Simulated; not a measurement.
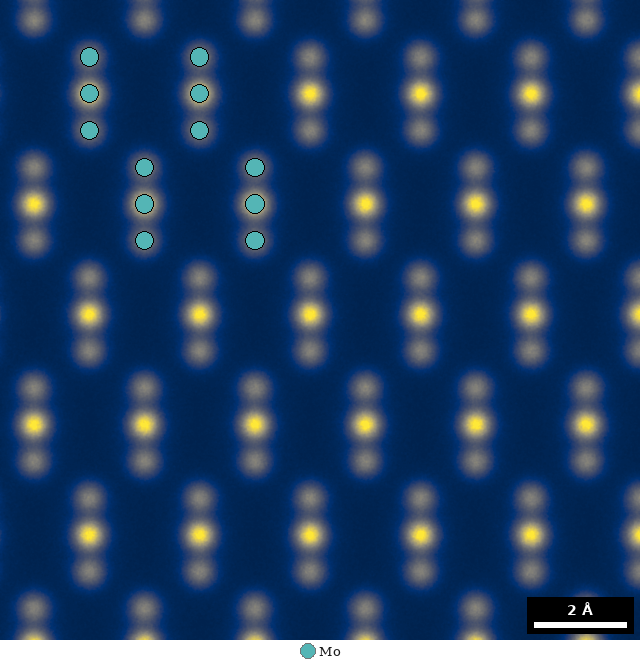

HAADF-like image of Mo (P6_3/mmc, No. 194) along [201]. Simulated incoherent Z contrast: every atom adds Z^1.7 spread by a probe of 0.50 Å full width; channelling and multiple scattering are left out. The probe carries 25 % of its weight in a tail 2.5 times as wide. Shot noise was added. Structure used: the input geometry of a calculation; the starting structure was generated, so it need not be a known form of this composition.

Coloured dots in one corner mark the columns of the model.

Interpret the image.

Answer. The columns repeat on a centred rectangular net of 2.42 × 4.82 Å (plane group c2mm). The brightest columns hold 2 Mo per repeat; in falling brightness follow 1 Mo (about 50 %). Brightness is counted from the darkest point of the image. The closest visible columns (Mo and Mo) are 0.80 Å apart in projection. Along the beam the structure repeats every 11.20 Å (by the cell; the image doesn't show it).

| column | atoms along the beam per repeat | peak brightness |
| --- | --- | --- |
| Mo | 2 Mo | 100 % |
| Mo | 1 Mo | 50 % |

Run time: the run behind this (4 atoms in its input) took 4.2 s on 2 threads (processor not recorded). The program was a development build.
